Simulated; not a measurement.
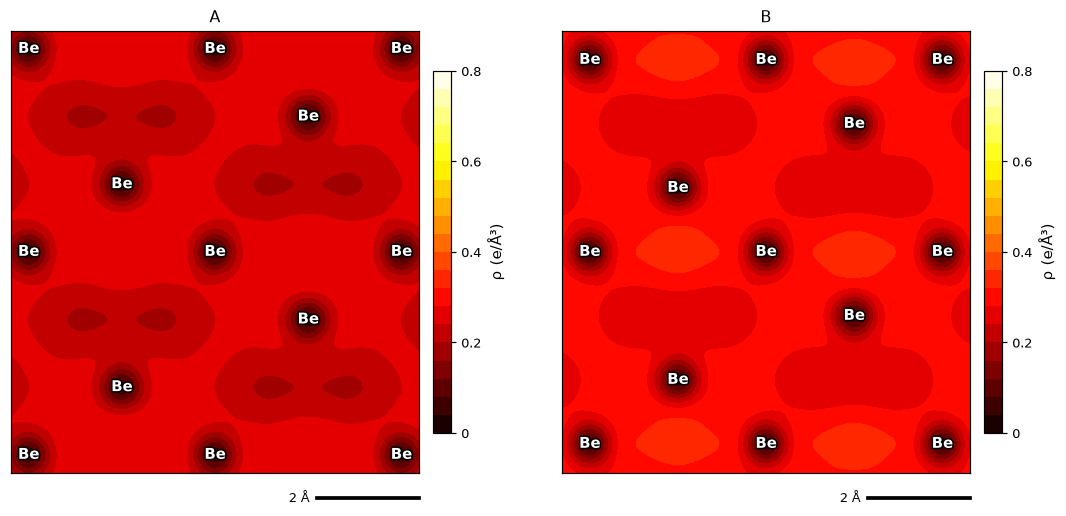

Be. The valence pseudo-density of two cells that differ in size, on the (110) plane of each (indices in the axes of the calculation cell), at one length scale and on one colour scale; one has 7.1 and the other 8.4 Å³ an atom.

Method: DFT, RPBE, plane waves (420 eV) with PAW, scalar-relativistic.

The density is the valence pseudo-density of a PAW calculation; it isn't the true density close to the nuclei.

The larger cell:

```
Be
1.0
     2.30475    0.00000    0.00000
    -1.15238    1.99597    0.00000
     0.00000    0.00000    7.33093
Be
4
Direct
  0.00000 0.00000 0.00000
  0.00000 0.00000 0.50000
  0.33333 0.66667 0.25000
  0.66667 0.33333 0.75000
```

The smaller cell: a = 2.180 Å, b = 2.180 Å, c = 6.934 Å, α = 90.00°, β = 90.00°, γ = 120.00°.

> Which panel shows the smaller cell, and what does the compression change?

Panel B is the smaller cell, by 15 % in volume. From the larger cell to the smaller, the shortest Be–Be contact goes from 2.26 to 2.14 Å, and the density at its midpoint from 0.26 to 0.31 e/Å³; the pressure goes from −4.3 to 19 GPa.

Run times: of two timed runs behind this (RPBE equation of state; inputs of 4 atoms), the shorter took 0.77 s of wall time and the longer 0.86 s, on 2 threads of Intel Xeon Platinum 8488C (Sapphire Rapids). The hosts were shared, so the times are rough. The program was a development build.
